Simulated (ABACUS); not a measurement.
Tune calculation of B

System: B (P-1, 1 atom in the cell).
Method: Kohn-Sham DFT of a periodic cell, RPBE, PseudoDojo NC SR 0.5 PBE standard, no spin polarisation (ABACUS 3.10.1).

The structure was built on a prototype by a generator; it need not be a known phase. It belongs to a series of runs on one base structure; here: mixing_gg0: 1.

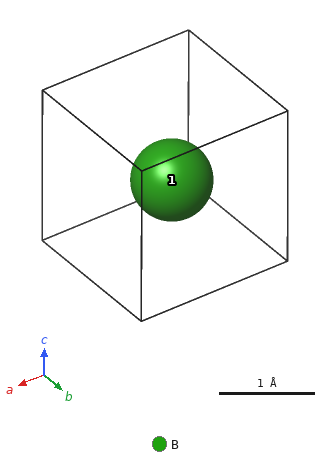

Figure 1. The structure (ball-and-stick view of the cell of the calculation, seen at an oblique angle; atoms are numbered from 1 in the order of the input). Near neighbours in the crystal (not all of them lie inside the picture): B has 6 B at 1.86 to 1.91 Å.

**Results in brief**

| quantity | value |
| --- | --- |
| outcome | converged |
| space group (tolerance 0.01 Å) | P-1 (2) |
| electrons treated | 3 |
| free energy | −78.9023 eV |
| Fermi energy of the self-consistent step | 10.431 eV |
| gap on the k-point mesh | none (metallic) |
| pressure | −0.37 GPa |
| largest force (length of the vector) | under 0.001 eV/Å |
| hardware | 4 threads of Intel Xeon @ 2.50GHz (Skylake/Cascade Lake), 12 GiB of memory available, shared host |
| wall time | 7.1 s (CPU time 28 s) |
| peak memory | 0.36 GiB |

**Remarks**

Points of doubt noted for this run: home made orbitals.

**The input**
```
INPUT_PARAMETERS
suffix              B
calculation         scf
basis_type          lcao
pseudo_dir          ./
orbital_dir         ./
symmetry            1
dft_functional      GGA_X_RPBE+GGA_C_PBE
ecutwfc             100
pseudo_rcut         7
nspin               1
nbands              6
ks_solver           genelpa
smearing_method     mv
smearing_sigma      0.00734986
scf_thr             1e-07
scf_nmax            60
mixing_type         broyden
mixing_beta         0.7
cal_force           1
cal_stress          1
out_mul             1
mixing_gg0          1
```

**File STRU**
```
ATOMIC_SPECIES
B 10.8100 B.upf

NUMERICAL_ORBITAL
B_confined-atom_7au_2s2p1d.orb

LATTICE_CONSTANT
1.8897261246

LATTICE_VECTORS
1.8936780000 0.0233250000 -0.0126100000
0.0233250000 1.8565780000 0.0041840000
-0.0126100000 0.0041840000 1.9062030000

ATOMIC_POSITIONS
Direct

B
0.0
1
0.4503260000 0.4959550000 0.4491870000 1 1 1
```

**File KPT**
```
K_POINTS
0
Gamma
10 10 10 0 0 0
```

Launched with:
```bash
OMP_NUM_THREADS=1 mpirun -np 4 abacus > log
```

**Output**
```
ABACUS v3.10.1

               Atomic-orbital Based Ab-initio Computation at UStc

 ------------------------------------------------------------------------------------

 READING GENERAL INFORMATION
                           global_out_dir = OUT.B/
                           global_in_card = INPUT
                               pseudo_dir = ./
                              orbital_dir = ./
                                    DSIZE = 4
                                    GSIZE = 1

 READING UNITCELL INFORMATION
                                    ntype = 1
                  lattice constant (Bohr) = 1.88973
              lattice constant (Angstrom) = 1

 READING ATOM TYPE 1
                               atom label = B
                      L=0, number of zeta = 2
                      L=1, number of zeta = 2
                      L=2, number of zeta = 1
             number of atom for this type = 1

                        TOTAL ATOM NUMBER = 1
DIRECT COORDINATES
    atom                   x                   y                   z     mag                  vx                  vy                  vz
taud_B1            0.4503260000        0.4959550000        0.4491870000  0.0000        0.0000000000        0.0000000000        0.0000000000

                          Volume (Bohr^3) = 45.2164
                             Volume (A^3) = 6.70038

 Lattice vectors: (Cartesian coordinate: in unit of a_0)
             +1.89368           +0.023325            -0.01261
            +0.023325            +1.85658           +0.004184
             -0.01261           +0.004184             +1.9062
 Reciprocal vectors: (Cartesian coordinate: in unit of 2 pi/a_0)
            +0.528178         -0.00664364         +0.00350861
          -0.00664364           +0.538712         -0.00122639
          +0.00350861         -0.00122639           +0.524629
 The esolver type has been set to : ksdft_lcao

                PAO radial cut off (Bohr) = 7

 Read in pseudopotential file is B.upf
                     pseudopotential type = NC
          exchange-correlation functional = PBE
                 nonlocal core correction = 1
                        valence electrons = 3
                                     lmax = 1
                           number of zeta = 2
                     number of projectors = 4
                           L of projector = 0
                           L of projector = 0
                           L of projector = 1
                           L of projector = 1
 XC functional updated to : GGA_X_RPBE+GGA_C_PBE
          exchange-correlation functional = GGA_X_RPBE+GGA_C_PBE
     initial pseudo atomic orbital number = 4

 SETUP THE ELECTRONS NUMBER
             electron number of element B = 3
       total electron number of element B = 3
            AUTOSET number of electrons:  = 3
                           occupied bands = 2
                                   NLOCAL = 13
                                   NBANDS = 6
                                   NBANDS = 6
                                   NLOCAL = 13

 SETUP THE PLANE WAVE BASIS
 energy cutoff for charge/potential (unit:Ry) = 400
            fft grid for charge/potential = [ 24, 24, 24 ]
                        fft grid division = [ 3, 3, 3 ]
        big fft grid for charge/potential = [ 8, 8, 8 ]
                                     nbxx = 128
                                     nrxx = 3456

 SETUP PLANE WAVES FOR CHARGE/POTENTIAL
                    number of plane waves = 6113
                         number of sticks = 403

 PARALLEL PW FOR CHARGE/POTENTIAL
     PROC   COLUMNS(POT)             PW
        1            100           1528
        2            101           1529
        3            101           1528
        4            101           1528
 --------------- sum -------------------
        4            403           6113
                            number of |g| = 1370
                                  max |g| = 36.1635
                                  min |g| = 0.290256

----------- Double Check Mixing Parameters Begin ------------
mixing_type: broyden
mixing_beta: 0.7
mixing_gg0: 1
mixing_gg0_min: 0.1
mixing_ndim: 8
----------- Double Check Mixing Parameters End ------------

 LATTICE VECTORS: (CARTESIAN COORDINATE: IN UNIT OF A0)
             +1.89368           +0.023325            -0.01261
            +0.023325            +1.85658           +0.004184
             -0.01261           +0.004184             +1.9062
                       right hand lattice = 1
                                   NORM_A = 1.89386
                                   NORM_B = 1.85673
                                   NORM_C = 1.90625
                           ALPHA (DEGREE) = 89.7499
                           BETA  (DEGREE) = 90.7589
                           GAMMA (DEGREE) = 88.5754

 The lattice vectors have been changed (STRU_SIMPLE.cif)

(for optimal symmetric configuration:)
                             BRAVAIS TYPE = 14
                     BRAVAIS LATTICE NAME = 14. Triclinic cell
                                    ibrav = 14
                                    IBRAV = 14
                                  BRAVAIS = TRICLINIC CELL
                       LATTICE CONSTANT A = 3.25878
                                B/A RATIO = 1.30352
                                C/A RATIO = 0.581157
                               COS(ALPHA) = 0.00102125
                                COS(BETA) = 0.57474
                               COS(GAMMA) = 0.777988
Original cell was already a primitive cell.
                        ROTATION MATRICES = 2
              PURE POINT GROUP OPERATIONS = 1
                   SPACE GROUP OPERATIONS = 2
                              POINT GROUP = C_1
                                       C2 = 0
                                       C3 = 0
                                       C4 = 0
                                       C6 = 0
                                       S1 = 0
                                       S3 = 0
                                       S4 = 0
                                       S6 = 0
               POINT GROUP IN SPACE GROUP = S_2

 SETUP K-POINTS
                                    nspin = 1
                   Input type of k points = Monkhorst-Pack(Gamma)
                                   nkstot = 1000
                       right hand lattice = 1
(for reciprocal lattice: )
                             BRAVAIS TYPE = 14
                     BRAVAIS LATTICE NAME = 14. Triclinic cell
                                    ibrav = 14
                       right hand lattice = 1
(for k-lattice: )
                             BRAVAIS TYPE = 14
                     BRAVAIS LATTICE NAME = 14. Triclinic cell
                                    ibrav = 14
                       right hand lattice = 1
                        ROTATION MATRICES = 2
                               nkstot_ibz = 504
K-POINTS REDUCTION ACCORDING TO SYMMETRY
     IBZ    DIRECT_X    DIRECT_Y    DIRECT_Z  WEIGHT  ibz2bz
       1  0.00000000  0.00000000  0.00000000  0.0010       0
       2  0.10000000  0.00000000  0.00000000  0.0020       1
       3  0.20000000  0.00000000  0.00000000  0.0020       2
       4  0.30000000  0.00000000  0.00000000  0.0020       3
       5  0.40000000  0.00000000  0.00000000  0.0020       4
       6  0.50000000  0.00000000  0.00000000  0.0010       5
       7  0.00000000  0.10000000  0.00000000  0.0020      10
       8  0.10000000  0.10000000  0.00000000  0.0020      11
       9  0.20000000  0.10000000  0.00000000  0.0020      12
      10  0.30000000  0.10000000  0.00000000  0.0020      13
      11  0.40000000  0.10000000  0.00000000  0.0020      14
      12  0.50000000  0.10000000  0.00000000  0.0020      15
      13  0.40000000 -0.10000000  0.00000000  0.0020      16
      14  0.30000000 -0.10000000  0.00000000  0.0020      17
      15  0.20000000 -0.10000000  0.00000000  0.0020      18
      16 -0.10000000  0.10000000  0.00000000  0.0020      19
      17  0.00000000  0.20000000  0.00000000  0.0020      20
      18  0.10000000  0.20000000  0.00000000  0.0020      21
      19  0.20000000  0.20000000  0.00000000  0.0020      22
      20  0.30000000  0.20000000  0.00000000  0.0020      23
      21  0.40000000  0.20000000  0.00000000  0.0020      24
      22  0.50000000  0.20000000  0.00000000  0.0020      25
      23  0.40000000 -0.20000000  0.00000000  0.0020      26
      24  0.30000000 -0.20000000  0.00000000  0.0020      27
      25 -0.20000000  0.20000000  0.00000000  0.0020      28
      26 -0.10000000  0.20000000  0.00000000  0.0020      29
      27  0.00000000  0.30000000  0.00000000  0.0020      30
      28  0.10000000  0.30000000  0.00000000  0.0020      31
      29  0.20000000  0.30000000  0.00000000  0.0020      32
      30  0.30000000  0.30000000  0.00000000  0.0020      33
[... 474 further k points ...]

                               nkstot now = 504
[... K-POINTS DIRECT COORDINATES: 504 rows ...]

           k-point number in this process = 504
       minimum distributed K point number = 504
[... stars of the k points ...]

[... K-POINTS CARTESIAN COORDINATES: 504 rows ...]

[... K-POINTS DIRECT COORDINATES: 504 rows ...]

 SETUP PLANE WAVES FOR WAVE FUNCTIONS
     energy cutoff for wavefunc (unit:Ry) = 100
              fft grid for wave functions = [ 24, 24, 24 ]
                    number of plane waves = 1185
                         number of sticks = 135

 PARALLEL PW FOR WAVE FUNCTIONS
     PROC   COLUMNS(POT)             PW
        1             33            296
        2             34            296
        3             34            296
        4             34            297
 --------------- sum -------------------
        4            135           1185

 SET NONLOCAL PSEUDOPOTENTIAL PROJECTORS
 max number of nonlocal projetors among all species is 4

 -------------------------------------------
 SELF-CONSISTENT
 -------------------------------------------

 SETUP SEARCHING RADIUS FOR PROGRAM TO SEARCH ADJACENT ATOMS
                  longest orb rcut (Bohr) = 7
   longest nonlocal projector rcut (Bohr) = 1.22
                     search radius (Bohr) = 16.4
              searching radius is (Bohr)) = 16.4
         searching radius unit is (Bohr)) = 1.89
                         PeriodicBoundary = 1
                        Radius(unit:lat0) = 8.7
                                   glayer = [ 6, 6, 6 ]
                             glayer_minus = [ 5, 5, 5 ]

Find the coordinate range of the input atom(unit:lat0).
                                  min_tau = [ -8.79, -8.49, -8.76 ]
                                  max_tau = [ 10.5, 10.4, 10.5 ]
                                BoxNumber = [ 11, 11, 11 ]

 SETUP EXTENDED REAL SPACE GRID FOR GRID INTEGRATION
                          real space grid = [ 24, 24, 24 ]
                 big cell numbers in grid = [ 8, 8, 8 ]
             meshcell numbers in big cell = [ 3, 3, 3 ]
                        extended fft grid = [ 16, 16, 16 ]
                dimension of extened grid = [ 41, 41, 41 ]
                            UnitCellTotal = 216
              Atom number in sub-FFT-grid = 1
    Local orbitals number in sub-FFT-grid = 13
                                ParaV.nnr = 16709
                                 init_chg = atomic

 LCAO ALGORITHM --------------- ION=   1  ELEC=   1--------------------------------

 Density error is 0.0453857416131
----------------------------------------------------------
     Energy           Rydberg                 eV
----------------------------------------------------------
 E_KohnSham     -5.7991654780        -78.9016941455
 E_Harris       -5.7939240457        -78.8303808006
 E_Fermi        0.7592670064         10.3303575909
----------------------------------------------------------

 LCAO ALGORITHM --------------- ION=   1  ELEC=   2--------------------------------

 Density error is 0.0135177405915
----------------------------------------------------------
     Energy           Rydberg                 eV
----------------------------------------------------------
 E_KohnSham     -5.7992064896        -78.9022521377
 E_Harris       -5.7974785807        -78.8787427298
 E_Fermi        0.7644948767         10.4014864146
----------------------------------------------------------

 LCAO ALGORITHM --------------- ION=   1  ELEC=   3--------------------------------

 Density error is 0.000836299414887
----------------------------------------------------------
     Energy           Rydberg                 eV
----------------------------------------------------------
 E_KohnSham     -5.7992125129        -78.9023340883
 E_Harris       -5.7991711737        -78.9017716393
 E_Fermi        0.7666588721         10.4309290834
----------------------------------------------------------

 LCAO ALGORITHM --------------- ION=   1  ELEC=   4--------------------------------

 Density error is 3.69627388205e-05
----------------------------------------------------------
     Energy           Rydberg                 eV
----------------------------------------------------------
 E_KohnSham     -5.7992125227        -78.9023342218
 E_Harris       -5.7992138108        -78.9023517466
 E_Fermi        0.7666715005         10.4311009012
----------------------------------------------------------

 LCAO ALGORITHM --------------- ION=   1  ELEC=   5--------------------------------

 Density error is 6.98515326803e-06
----------------------------------------------------------
     Energy           Rydberg                 eV
----------------------------------------------------------
 E_KohnSham     -5.7992125228        -78.9023342229
 E_Harris       -5.7992113808        -78.9023186853
 E_Fermi        0.7666636722         10.4309943914
----------------------------------------------------------

 LCAO ALGORITHM --------------- ION=   1  ELEC=   6--------------------------------

 Density error is 7.66941513144e-07
----------------------------------------------------------
     Energy           Rydberg                 eV
----------------------------------------------------------
 E_KohnSham     -5.7992125228        -78.9023342231
 E_Harris       -5.7992124107        -78.9023326973
 E_Fermi        0.7666644647         10.4310051738
----------------------------------------------------------

 LCAO ALGORITHM --------------- ION=   1  ELEC=   7--------------------------------

 Density error is 3.00816603895e-08
----------------------------------------------------------
     Energy           Rydberg                 eV
----------------------------------------------------------
 E_KohnSham     -5.7992125229        -78.9023342237
 E_KS(sigma->0) -5.7992205461        -78.9024433855
 E_Harris       -5.7992125190        -78.9023341712
 E_band         1.0018038227         13.6302402670
 E_one_elec     3.7008257391         50.3523173565
 E_Hartree      0.0730150510         0.9934207329
 E_xc           -2.4063682742        -32.7403200156
 E_Ewald        -7.1667010852        -97.5079706211
 E_entropy(-TS) 0.0000160465         0.0002183236
 E_descf        0.0000000000         0.0000000000
 E_exx          0.0000000000         0.0000000000
 E_Fermi        0.7666645995         10.4310070085
----------------------------------------------------------

 charge density convergence is achieved
 final etot is -78.902334224 eV
 EFERMI = 10.431007008 eV

 STATE ENERGY(eV) AND OCCUPATIONS    NSPIN == 1
 1/504 kpoint (Cartesian) = 0.0000 0.0000 0.0000 (185 pws)
       1       -5.20750     0.00200000
       2        23.3992        0.00000
       3        23.7979        0.00000
       4        24.9814        0.00000
       5        34.1436        0.00000
       6        35.1531        0.00000

 2/504 kpoint (Cartesian) = 0.052818 -0.00066436 0.00035086 (187 pws)
       1       -4.98144     0.00400000
       2        21.0274        0.00000
       3        23.6786        0.00000
       4        25.2315        0.00000
       5        35.0866        0.00000
       6        38.5785        0.00000

 3/504 kpoint (Cartesian) = 0.10564 -0.0013287 0.00070172 (191 pws)
       1       -3.98758     0.00400000
       2        15.9817        0.00000
       3        24.4569        0.00000
       4        25.9846        0.00000
       5        36.3589        0.00000
       6        45.5610        0.00000

 4/504 kpoint (Cartesian) = 0.15845 -0.0019931 0.0010526 (194 pws)
       1       -2.31060     0.00400000
       2        11.1934        0.00000
       3        25.5908        0.00000
       4        27.0701        0.00000
       5        38.3893        0.00000
       6        47.5166        0.00000

 5/504 kpoint (Cartesian) = 0.21127 -0.0026575 0.0014034 (193 pws)
       1    -0.00126085     0.00400000
       2        6.99885     0.00400000
       3        26.7043        0.00000
       4        28.1224        0.00000
       5        40.7263        0.00000
       6        45.8450        0.00000

 6/504 kpoint (Cartesian) = 0.26409 -0.0033218 0.0017543 (193 pws)
       1        2.17542     0.00200000
       2        4.19499     0.00200000
       3        27.1980        0.00000
       4        28.5836        0.00000
       5        41.8982        0.00000
       6        44.7715        0.00000

[... levels at 498 further k points ...]

 correction force for each atom along direction 1 is -5.10358e-07
 correction force for each atom along direction 2 is 3.16536e-06
 correction force for each atom along direction 3 is 1.07876e-05
------------------------------------------------------------------------------------------
 TOTAL-FORCE (eV/Angstrom)
------------------------------------------------------------------------------------------
                        B1         0.0000000000         0.0000000000         0.0000000000
------------------------------------------------------------------------------------------

----------------------------------------------------------------
 TOTAL-STRESS (KBAR)
----------------------------------------------------------------
       -31.2583569456        49.4380588205       -15.9168384910
        49.4380588205        73.2298745897        10.6066579381
       -15.9168384910        10.6066579381       -53.0038583538
----------------------------------------------------------------
 TOTAL-PRESSURE: -3.677447 KBAR

 --------------------------------------------
 !FINAL_ETOT_IS -78.9023342237281753 eV
 --------------------------------------------
```

**File mulliken.txt**
```
 0
CALCULATE THE MULLIkEN ANALYSIS FOR EACH ATOM
 Total charge:	3
Decomposed Mulliken populations
0                              Zeta of B              Spin 1
s                                      0              1.4119
s                                      1             -0.0058
SUM OVER M+Zeta                                       1.4062

pz                                     0              0.4419
px                                     0              0.4356
py                                     0              0.4089
SUM OVER M                                            1.2864
pz                                     1             -0.0307
px                                     1             -0.0311
py                                     1             -0.0306
SUM OVER M                                           -0.0923
SUM OVER M+Zeta                                       1.1941

dz^2                                   0              0.1109
dxz                                    0              0.0581
dyz                                    0              0.0604
dx^2-y^2                               0              0.1094
dxy                                    0              0.0609
SUM OVER M                                            0.3997
SUM OVER M+Zeta                                       0.3997

SUM OVER M+Zeta+L                                     3.0000

Total Charge on atom:                  B              3.0000
```
